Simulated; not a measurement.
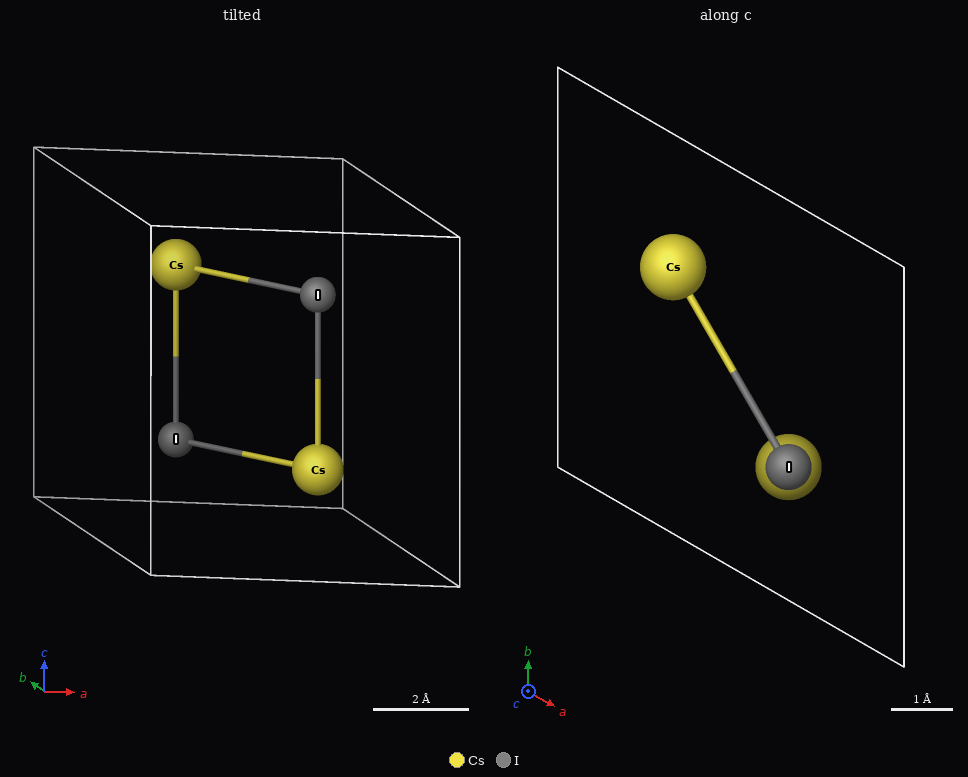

Figure: ball-and-stick view slightly off an axis and along the c axis. One conventional unit cell is outlined, and atoms on its boundary appear in each equivalent place.

CsI, space group P6_3/mmc (No. 194), a = 6.634 Å, b = 6.634 Å, c = 7.728 Å, α = 90.00°, β = 90.00°, γ = 120.00°. Origin of the cell: a structure type filled with these elements by a generator (whether the compound takes this form wasn't checked). Earlier steps of the study, as a rule a relaxation of our own, may have changed the cell and positions, so they can lie some per cent off the listed ones. The program was used for an electronic-structure calculation on it.

This one geometry was computed with an electronic-structure code (DFT, plane waves, PAW) at four levels of theory: LDA, PBE with spin-orbit coupling, PBE and r2SCAN. It was relaxed beforehand with r2SCAN.

Q: How does the band gap change with the level of theory?

A: LDA: a gap of 3.50 eV, direct; PBE with spin-orbit coupling: a gap of 3.52 eV, direct; PBE: a gap of 3.74 eV, direct; r2SCAN: a gap of 4.31 eV, direct.

Q: Collect the results in a table.

A:
| level | cutoff (eV) | k-mesh of the run's cell | gap (eV) | pressure (GPa) |
| --- | --- | --- | --- | --- |
| LDA | 420 | 6×6×4 | 3.50 | -0.9 |
| PBE with spin-orbit coupling | 420 | 6×6×4 | 3.52 | 0.1 |
| PBE | 420 | 6×6×4 | 3.74 | 0.1 |
| r2SCAN | 500 | 6×6×4 | 4.31 | 0.0 |

Gaps are taken on the k-mesh, the band path or extra points of each run.

Cost: 4 timed runs behind this (inputs of 4 atoms) took 12 s to 2 min of wall time each, on 2 threads of Arm Neoverse V1. For example: LDA single point, 12 s; PBE band structure, 30 s; r2SCAN single point, 31 s. Launch command: `dft run input.yaml --threads 2 --pin off --max-ram 2211MiB --backend cpu --events-out ev --progress --plain --runs-dir out`. The times give a sense of scale, and aren't a controlled comparison. The hosts were shared, and the program was a development build.
